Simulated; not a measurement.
Run report: Mo, single-point calculation

System: Mo (P-1, 2 atoms in the cell).
Method: DFT with PBE, PAW plane waves, no spin polarisation.

The structure is a deliberately distorted cell. Figures and captions count atoms from 1; the log counts them from 0 in places.

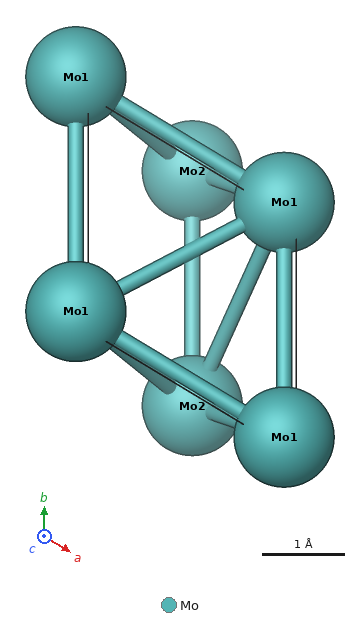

Figure 1. The input geometry (ball-and-stick view of the cell of the calculation, set on other vectors, along the c axis; atoms are numbered from 1 in the order of the input).

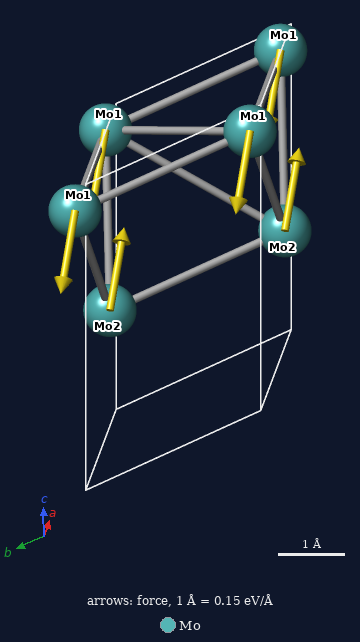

Figure 2. Forces on the atoms as yellow arrows (ball-and-stick view of the cell of the calculation, set on other vectors, seen at an oblique angle; atoms are numbered from 1 in the order of the input). The largest act on Mo1, Mo2 (0.20 eV/Å). The geometry is not a stationary point of this energy.

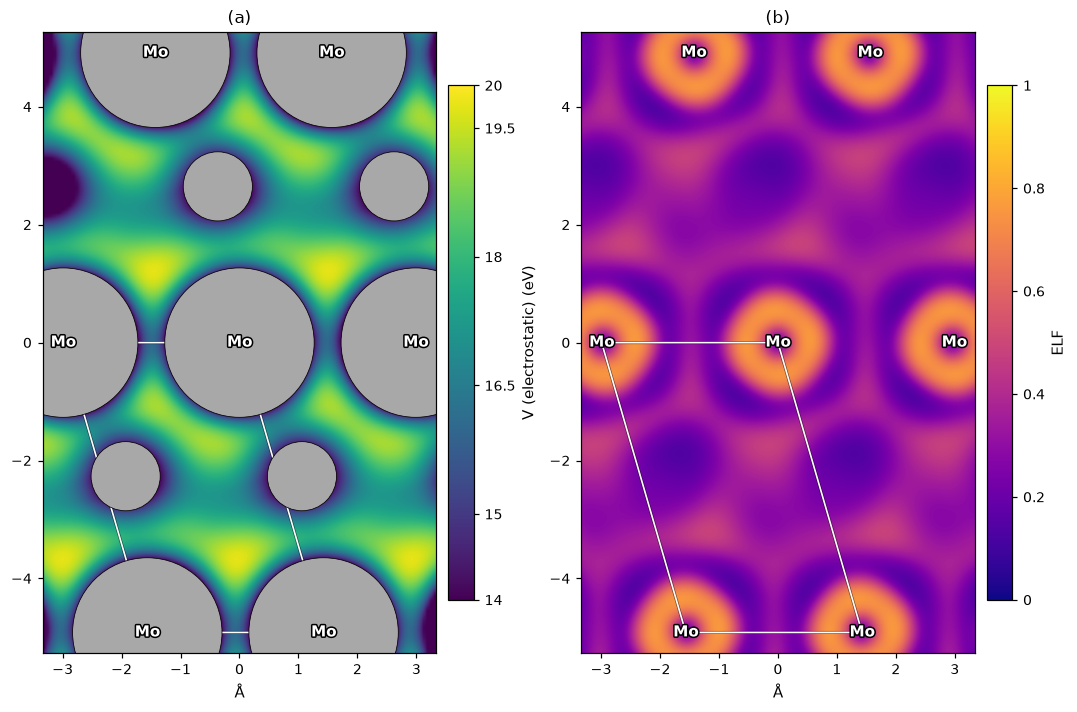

Figure 3. (a) electrostatic potential (local pseudopotential plus Hartree) felt by an electron; (b) electron localisation function on the (100) plane of the conventional cell. Grey discs, where drawn, cover atomic cores. The section cuts through Mo sites. Mo–Mo (2.99 Å): the ELF is about 0.30 at the midpoint; no shared electron pair. The strong features right at Mo lie inside the PAW spheres (semicore, d or f shells) and say nothing about bonding. Outside the cores the potential energy rises away from the atoms and is highest about 1.8 Å from the nearest atoms; outside the discs it spans about 6 eV, and its zero is arbitrary. The plotted fields are those of the smooth pseudo-waves, so they aren't physical inside the PAW spheres.

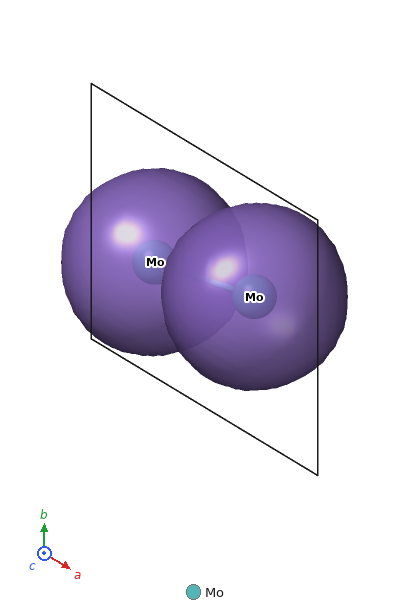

Figure 4. Isosurface of the valence electron density at 0.5 e/Å³ (purple), seen along the c axis. Sticks mark near contacts. The outline is the cell set on symmetry axes. At this value the density breaks into separate islands; it holds about 75 % of the electrons treated as valence (semicore included). It is pinched off along the Mo–Mo (2.74 Å), Mo–Mo (2.88 Å), Mo–Mo (2.98 Å) and Mo–Mo (3.08 Å) contacts. On the grid the lowest density along these lines, outside the cores, is 0.39 e/Å³ (Mo–Mo, 2.74 Å), 0.3 e/Å³ (Mo–Mo, 2.88 Å), 0.26 e/Å³ (Mo–Mo, 2.98 Å) and 0.23 e/Å³ (Mo–Mo, 3.08 Å).

The input and output of the run follow.

## The input
```yaml
crystal:
  lattice:
    - [-2.122493, 4.226707, 2.060228]
    - [2.122937, -0.022448, 2.105567]
    - [2.102952, 2.104814, -0.002462]
  atoms:
    - { symbol: Mo, position: [0.941854, 0.891744, 0.999345] }
    - { symbol: Mo, position: [0.442292, 0.493763, 0.058031] }
kpoints:
  mp_grid: { grid: [4, 7, 7], shift: [0.5, 0.0, 0.0] }
magnetization:
  spin_polarized: false
scf:
  occupations: { method: gaussian, width: 0.0493 }
hamiltonian:
  pseudopotentials: { kind: paw }
  xc: pbe
basis:
  ecutwfc: 420
output:
  forces: true
  stress: true
  eigenvalues: true
  write_density: true
  write_potential: true
  elf: true
  volumetric_format: npy
```

Command:
```bash
dft run input.yaml --threads 1 --pin off --max-ram 2560MiB --backend cpu --events-out ev --progress --plain --runs-dir out
```

## Log
```
Engine: dft, x86_64-unknown-linux-gnu
Pseudopotentials: kind: paw
Pseudopotential: Mo, paw, valence charge 14, recommended cutoff 420 eV (normal), Mo.paw
Functional definition: PBE
  parameter kappa = 0.804
  parameter beta = 0.06672455060314922
  exchange = pbe_x(kappa = kappa, mu = beta*pi^2/3)
  correlation = pbe_c(beta = beta)
Crystal: 2 atoms, lattice volume = 37.447 Å³
Basis set: ecut = 420 eV, 705 PW (Γ), exchange–correlation on 72×40×40 points (8 copies of the dense FFT grid, shifted against one another)
Bands: 18, of which v1, the nominal top of the filled ones, is band 14 counted from 1 (13 counted from 0)
Symmetry: 2 space group operations
Space group: P-1 (ITA 2), of the structure as read, at distance tolerance 3.3e-5 Å
k-points: 98 of 196
Non-local potential: Mo, projectors of the file, l = 0: 3, l = 1: 2, l = 2: 2, l = 3: 1
PAW form: soft (Blöchl's): semilocal exchange-correlation on the pseudo side does not see the compensation charge
PAW one-centre angular grid: Mo, 590 points (default); XC on 64 Gauss nodes
Initial density: superposition of atomic densities (neutral atoms: chi_scale 0, normalization atom), corrected by the library's trained network
Initial wavefunctions: pseudopotential atomic-orbital guess
Functional: x = pbe(κ = 0.804, μ = 0.2195149727645171), c = pbe(β = 0.06672455060314922)
SCF iter   1: F=—  HF=-9910.712031 eV  |F-HF|=—  |Δ(HF+E_count)|=         —  Δρ=5.15e-3  dr2=6.63e-3  ethr=1.77e-3  ⟨swp⟩=5.3  Hψ=7872  notcnv=0
preconditioner: auto → Kerker (q_TF=auto, 2.599 Å⁻¹)  [metal: Δε(μ)=0.008 eV  Ē_g=3.654 eV  σ=0.049 eV  W_gap=0.09  n_scr=16 (ndim 8)  ℏωp=21.0 eV  f_vac=0.000  D(μ)=3.78/eV (n_scr^D=48)]
SCF iter   2: F=—  HF=-9910.711862 eV  |F-HF|=—  |Δ(HF+E_count)|=   1.69e-4  Δρ=2.93e-3  dr2=2.23e-3  ethr=2.37e-5  ⟨swp⟩=1.4  Hψ=2748  notcnv=0
SCF iter   3: F=—  HF=-9910.711742 eV  |F-HF|=—  |Δ(HF+E_count)|=   1.20e-4  Δρ=3.60e-4  dr2=3.31e-5  ethr=7.98e-6  ⟨swp⟩=2.0  Hψ=2358  notcnv=0
SCF iter   4: F=—  HF=-9910.711739 eV  |F-HF|=—  |Δ(HF+E_count)|=   3.49e-6  Δρ=8.16e-5  dr2=1.79e-6  ethr=1.18e-7  ⟨swp⟩=2.4  Hψ=3135  notcnv=0
SCF iter   5: F=—  HF=-9910.711739 eV  |F-HF|=—  |Δ(HF+E_count)|=   3.36e-7  Δρ=2.28e-5  dr2=1.12e-7  ethr=6.41e-9  ⟨swp⟩=2.9  Hψ=3086  notcnv=0
SCF iter   6: F=-9910.711739 eV  HF=-9910.711739 eV  |F-HF|=9.62e-10  |Δ(HF+E_count)|=   9.52e-9  Δρ=3.61e-6  dr2=4.19e-9  ethr=3.57e-10  ⟨swp⟩=7.2  Hψ=9540  notcnv=0
SCF 1 converged in 6 iterations: F = -9910.711739 eV  dr2 = 4.19e-9
  greatest PAW one-centre occupation: 0.998 electrons in one spin orbital (limit 2), on the Mo atom at site 1 (counted from 0), in its partial waves of l = 0
SCF converged after 6 iterations
Free energy (F): -9910.711739 eV
Harris-Foulkes:  -9910.711739 eV  (|F-HF|=9.62e-10)
Internal energy: -9910.707087 eV  (E = F + TS)
E sigma→0 (E₀):  -9910.709413 eV
Entropy (-TS):   -0.004652 eV (-2.326 meV/atom)
Fermi energy:    16.749919 eV
--- Per-component energies (eV) ---
  E_band       = -216.507724
  E_kinetic    = 870.566817
  E_local      = -1839.196127  (includes V_loc(G=0)·N_el)
  E_nonlocal   = 285.395507
  E_hartree    = 602.643132
  E_xc         = -362.353080
  E_vxc        = -451.754335  (∫ρ·V_xc dr)
  E_paw        = -6401.771346  (= ΣΔE_a)
  E_vpaw       = -286.807539  (= ΣTr[D̂ρ^β])
  E_aug_tail   = 0.000086  (compensation charges beyond the density's cutoff)
  E_ewald      = -3065.992075
  E_smearing   = -0.004652  (= −TS)
  E_closure    = 0.000000  (closes the sum)
  Σ components = -9910.711739   (vs F -9910.711739, Δ=0.00e0)
--- Forces (eV/Å), atoms counted from 1 ---
  atom   1  Mo    -0.04090315    -0.14950978    -0.12768831
  atom   2  Mo     0.04090315     0.14950978     0.12768831
  max |Σ_I F_I| component: 0.00e0 eV/Å
--- Stress (GPa, compression-positive) ---
      -30.224970      -0.380464      -0.946982
       -0.380464     -22.560908      -1.946101
       -0.946981      -1.946101     -25.091236
  P = ⅓ Tr σ = -25.9590 GPa (-259.590 kbar)
--- Band table (eV; the first three rows and the last of 98) ---
  k-point 0: bands = ["-44.1539", "-44.0265", "-18.5489", "-17.8632", "-17.8402", "-17.8052", "-17.7493", "-17.6771", "10.6052", "12.8576", "15.7080", "15.9927", "16.2453", "16.2963", "16.5129", "17.5195", "18.0499", "18.0890"]
  k-point 1: bands = ["-44.1392", "-44.0128", "-18.5314", "-17.9436", "-17.8954", "-17.8656", "-17.8222", "-17.6734", "11.0792", "13.3932", "15.4316", "15.7248", "16.0855", "16.6522", "16.6813", "16.7616", "17.8156", "18.2097"]
  k-point 2: bands = ["-44.0938", "-43.9942", "-18.4420", "-18.1762", "-18.1211", "-17.9643", "-17.8675", "-17.7085", "12.4166", "13.8240", "14.3909", "15.4021", "15.7628", "16.4254", "17.0232", "17.9949", "18.3393", "18.6565"]
  k-point 97: bands = ["-44.0962", "-44.0562", "-18.2851", "-18.0739", "-17.9430", "-17.8790", "-17.7898", "-17.7749", "12.3061", "13.0329", "14.9129", "15.0448", "16.0680", "16.5982", "16.7006", "17.0276", "17.5023", "18.0576"]
```

## Results in brief

| quantity | value |
| --- | --- |
| outcome | converged |
| space group (tolerance 0.01 Å) | P-1 (2) |
| electrons treated | 28 |
| free energy | −9910.7117 eV |
| Fermi energy | 16.750 eV |
| pressure | −25.96 GPa |
| largest force (length of the vector) | 0.201 eV/Å |
| hardware | 1 thread of an x86-64 CPU, shared host |
| wall time | 4.2 s |
| peak memory | 0.39 GiB |

## Notes

The cell is under a tension of 26 GPa at this level, so it is not at its volume of zero pressure.
